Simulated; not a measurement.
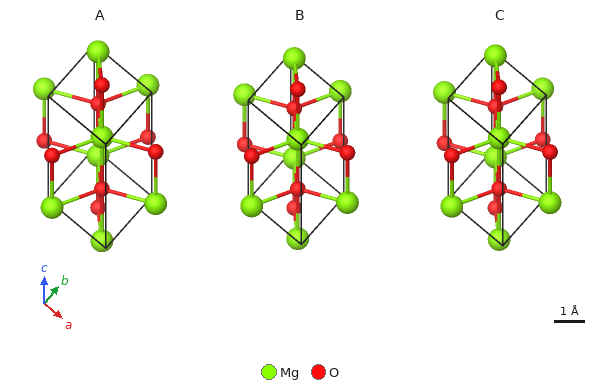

3 geometries from one relaxation of crystalline MgO (built on the h-MgO (five-fold) type), in shuffled order. The picture is a ball-and-stick view of the cell of the calculation, seen from a free direction.

Computed with DFT, PBE, plane waves, PAW. Settings: plane-wave cutoff 420 eV; k-point mesh 12 × 12 × 6; occupations fermi dirac; smearing width 0.02 eV; no spin polarisation; cell and atoms relaxed; force threshold 0.005 eV/Å.

Put them in the order of the run, from the start to the converged end.

B, C, A. They are steps 0, 1, 11, at +215 meV per atom, +91.6 meV per atom relative to the last. The atoms keep their places relative to the cell (all moves are under 0.005 Å). Cell: a = b 3.250 → 3.521 Å (+8.3 %), c 4.063 → 4.239 Å (+4.3 %). Volume +22.4 %. Near-neighbour distances that change, for instance: Mg–Mg 2.766 → 2.936 Å, Mg–O 1.877 → 2.033 Å, Mg–O 2.031 → 2.119 Å. The space group stays P6_3/mmc (No. 194). The energy falls by 215 meV per atom in 8 accepted moves (11 points after the start). All forces vanish by symmetry, so only the cell relaxes. Pressure: 38.11 GPa at the start and 0.00 GPa at the end. At 3 points the geometry stayed and the basis and grid were re-selected for the new cell (energy shift of 18.6 meV per atom at most each time).

The PBE relaxation behind this (4 atoms in its input) took 70 s of wall time on 2 threads (processor not recorded). Command: `dft run input.yaml --threads 2 --pin off --max-ram 2211MiB --backend cpu --events-out ev --progress --plain --runs-dir out`. The program was a development build.
